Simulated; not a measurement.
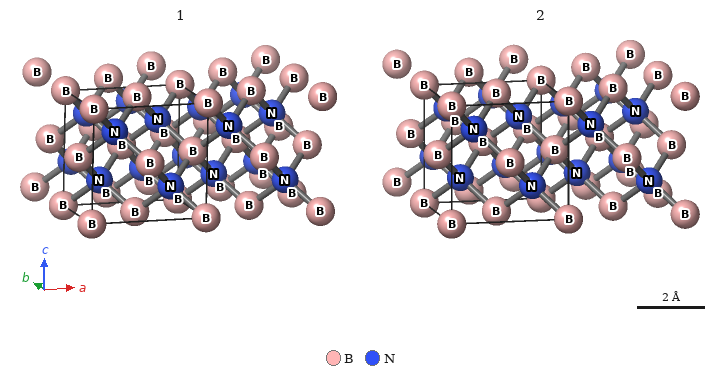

Two geometries of crystalline BN (built on the zincblende type) at its r2SCAN-relaxed geometry: one is the relaxed structure, the other was perturbed away from it. A ball-and-stick model of the conventional cell (4 times the calculation's cell), repeated 2 × 2 × 1 with one cell outlined, seen slightly off an axis. Lengths and directions refer to the drawn axes.

The calculation used DFT, r2SCAN, plane waves, PAW. Settings: plane-wave cutoff 500 eV; k-point mesh 12 × 12 × 12; occupations fixed; no spin polarisation.

### Which one is perturbed?

Structure 1 is the perturbed one. The cell is strained by +0.6 % along [1 −1 1] and −4.0 % across it (volume −7.2 %). The atoms and the free axis were relaxed with r2SCAN under that strain, and this is a single point on that geometry. Energy change: +70.6 meV per atom. Pressure: 0.0 GPa before, 34.9 GPa after. The principal stresses (compression positive) are 0.0 GPa along [1 −1 1] and 52.3 GPa across it. The forces stay under 0.01 eV/Å. Near-neighbour distances before and after: B–N 1.563 → 1.511 to 1.567 Å. The space group (tolerance 0.01 Å) goes from F-43m (No. 216) to R3m (No. 160).

Of two timed runs behind this (r2SCAN single point; inputs of 2 atoms), the shorter took 0.91 s of wall time and the longer 2.1 s, on 2 threads of AMD EPYC 7R13 (Zen 3). Launch command: `dft run input.yaml --threads 2 --pin off --max-ram 20275MiB --backend cpu --events-out ev --progress --plain --runs-dir out`. The hosts were shared with other jobs. The program was a development build.
